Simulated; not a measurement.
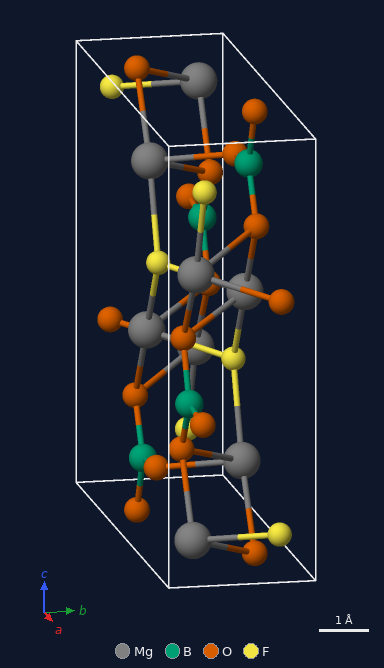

A ball-and-stick rendering, viewed slightly off an axis. The conventional unit cell is outlined; an atom on or near a face, edge or corner is repeated at each equivalent position.

The lattice constants are a = 9.330 Å, b = 3.098 Å, c = 9.390 Å, α = 90.00°, β = 90.00°, γ = 90.00°.

The composition is Mg2BO3F.

### How many neighbours does B have, and of what kind?

Three O in a trigonal planar arrangement at about 1.4 Å.

### Describe the bonded network.

The bonds build a three-dimensional framework.

Its origin is a structure as deposited in the Crystallography Open Database. Earlier steps of the study may have refined or changed the cell and positions. A calculation with the program used it as input.

The run behind this (28 atoms in its input) needed 77 s on one thread of Intel Xeon Platinum 8259CL (Skylake/Cascade Lake), with a peak memory of 1.3 GiB. The host was shared, so the time is rough. The program was a development build.
